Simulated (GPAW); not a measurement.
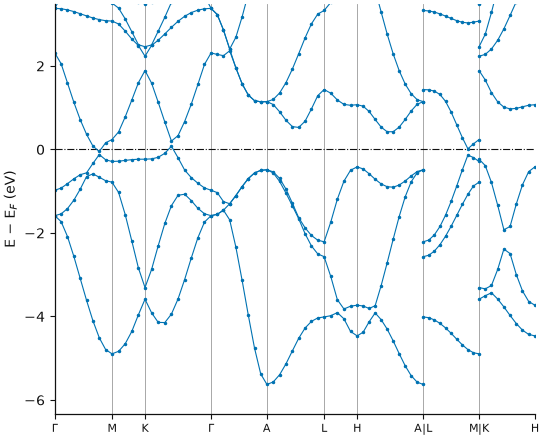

Band structure. Energies are counted from the Fermi level.

### Which Bravais lattice do the labels of the path belong to?

A hexagonal (primitive) lattice: the path Γ–M–K–Γ–A–L–H–A|L–M|K–H runs through the special points of its Brillouin zone.

System: TiC, space group P-6m2, 2 atoms in the cell; a = 3.042 Å, c = 2.698 Å (hexagonal axes).

GPAW 26.7.0; PBEsol, PAW data sets generated in the run's folder for this functional, no spin polarisation, no spin-orbit coupling, 10×10×10 k mesh, 800 eV cutoff, Fermi-Dirac smearing of 0.05 eV.

### Metal, semiconductor or insulator?

A metal: bands cross the Fermi level along this path.

### Which levels at A lie nearest to the Fermi level?

At A the nearest levels lie 0.49 eV below and 1.15 eV above the Fermi level.

The bands overlap only a little at an even electron count, and semilocal functionals can close small gaps, so the real material need not be a metal. The cell is at −6 GPa in this functional. The usual form of TiC is rocksalt. Bands are joined in order of energy, so crossings between the computed points show as kinks or gaps.

Run time: the PBEsol band structure behind this (2 atoms in its input) took 39 s of wall time on one thread of Arm Neoverse V2. The host was shared with other jobs, which can slow a run.
